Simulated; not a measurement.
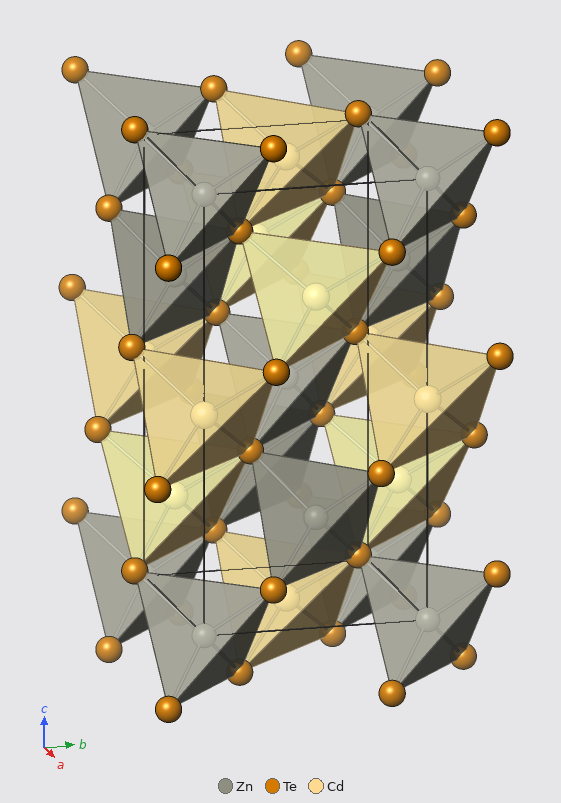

Structure drawing (polyhedral), viewed slightly off an axis. The conventional unit cell is drawn as a box. Some neighbours outside the box are added.

ZnCdTe2, chalcopyrite, space group I-42d (No. 122), a = 6.353 Å, b = 6.353 Å, c = 12.573 Å, α = 90.00°, β = 90.00°, γ = 90.00°. The model was built from a structure type filled with these elements by a generator (whether the compound takes this form wasn't checked). Earlier steps of the study, as a rule a relaxation of our own, may have changed the cell and positions, so they can lie some per cent off the listed ones. The program was used for an electronic-structure calculation on it.

This one geometry was computed with an electronic-structure code (DFT, plane waves, PAW) at five levels of theory: r2SCAN, HSE06, PBE with spin-orbit coupling, PBE0 and PBE. It was relaxed beforehand with r2SCAN.

> How does the band gap change with the level of theory?

PBE with spin-orbit coupling: a gap of 0.62 eV, direct; PBE: a gap of 0.89 eV, direct; r2SCAN: a gap of 1.42 eV, direct; HSE06: a gap of 1.81 eV, direct; PBE0: a gap of 2.40 eV, direct.

> Collect the results in a table.

| level | cutoff (eV) | k-mesh of the run's cell | gap (eV) | pressure (GPa) |
| --- | --- | --- | --- | --- |
| r2SCAN | 500 | 6×6×6 | 1.42 | 0.0 |
| HSE06 | 420 | 4×4×4 | 1.81 | 0.4 |
| PBE with spin-orbit coupling | 420 | 6×6×6 | 0.62 | 1.3 |
| PBE0 | 420 | 4×4×4 | 2.40 | 0.2 |
| PBE | 420 | 6×6×6 | 0.89 | 1.2 |

Gaps are taken on the k-mesh, the band path or extra points of each run.

Cost: 5 timed runs behind this (inputs of 8 atoms) took 16 s to 2.2 min of wall time each (median 48 s), on 2 threads of AMD EPYC 7R13 (Zen 3), plus one NVIDIA H100 GPU for 3 of the runs. For example: r2SCAN single point, 44 s on 2 threads; PBE band structure, 48 s on 2 threads; HSE06 single point, 2.2 min on one NVIDIA H100 GPU, with 2 threads; PBE0 single point, 2.2 min on one NVIDIA H100 GPU, with 2 threads. This isn't a like-for-like benchmark. The hosts were shared, and the program was a development build.
